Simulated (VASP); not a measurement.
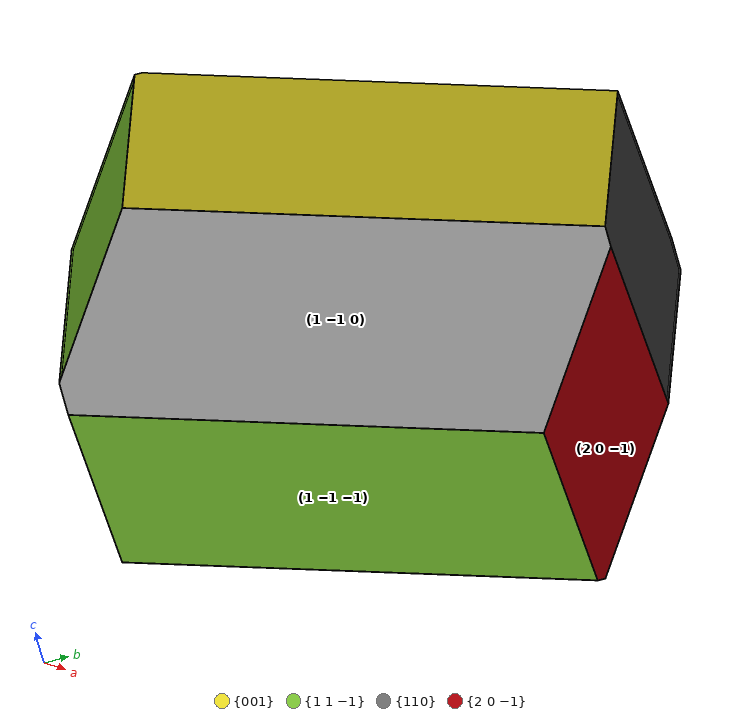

TiP, space group C2/m (No. 12), a = 4.308 Å, b = 3.858 Å, c = 4.693 Å, α = 90.00°, β = 114.93°, γ = 90.00°. The shape was computed with the Donnay–Harker form of the Bravais–Friedel law: planes with larger spacing d grow more slowly and so show as larger faces; centring, glide planes and screw axes halve or divide d. The structure is a model set up as input to an electronic-structure calculation and need not be at equilibrium. Forms under 0.4 % of the area are left out.

**Which form makes up most of the surface, and how much?**

{001}, with 2 faces and about 37 % of the area; its spacing is d = 4.256 Å.

**How many faces does the whole crystal have, by form?**

12 faces: 2 of {001}, 4 of {110}, 4 of {1 1 -1} and 2 of {2 0 -1}.

**List the forms with their spacings and shares.**

```
    form  faces  d (Å)  share of area (%)
   {001}      2  4.256               36.5
   {110}      4  2.745               32.2
{1 1 -1}      4  2.700               26.8
{2 0 -1}      2  2.152                4.6
```

The PBE single point behind this (2 atoms in its input) took 38 s on one MPI rank of Intel Xeon Platinum 8488C (Sapphire Rapids). Launch command: `mpirun -np 1 vasp_std > vasp.out`. The host was shared, so the time is rough.
